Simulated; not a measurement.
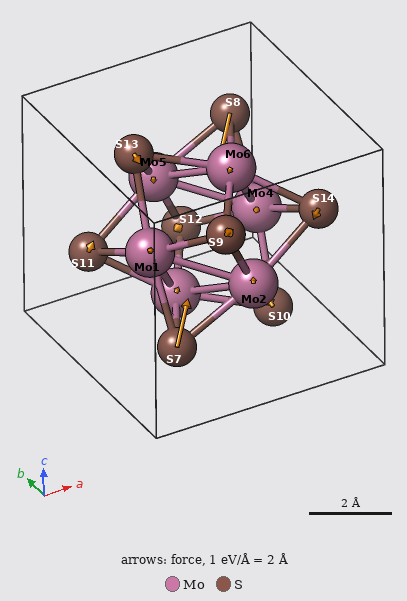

Starting geometry of a crystal of Mo3S4 (a generated structure, set up in R-3) with the computed forces as orange arrows. Style: ball-and-stick. Shown: the cell of the calculation, from a free direction.

Method: DFT, PBE, plane-wave PAW, default files, scalar-relativistic. (plane-wave cutoff 420 eV; k-point mesh 6 × 6 × 6; occupations fermi dirac; smearing width 0.05 eV; no spin polarisation; atoms relaxed in a fixed cell; force threshold 0.02 eV/Å; at most 60 steps)

Q: Is this structure relaxed? If not, where do the atoms go?

A: It isn't relaxed: the largest force vector, on S atoms, is 0.66 eV/Å. The atoms end up moving mostly along the starting forces (cosine between the two patterns 0.88). After 3 geometry steps the energy has fallen by 50.9 meV per cell of the calculation. Largest force component: 0.66 eV/Å at the start, 0.01 eV/Å at the end. The largest moves, 0.059 Å, are those of S atoms. By element the largest moves are S 0.059 Å, Mo 0.018 Å. The cell stays as it was. Some distances before and after: Mo–S 2.452 → 2.420 Å, Mo–Mo 2.910 → 2.887 Å, Mo–S 2.461 → 2.441 Å, Mo–Mo 2.710 → 2.715 Å. The space group stays R-3 (No. 148). The run took 53 s on 4 threads of Intel(R) Xeon(R) Platinum 8259CL CPU @ 2.50GHz (Skylake/Cascade Lake) (shared host), peak memory 1.3 GiB.
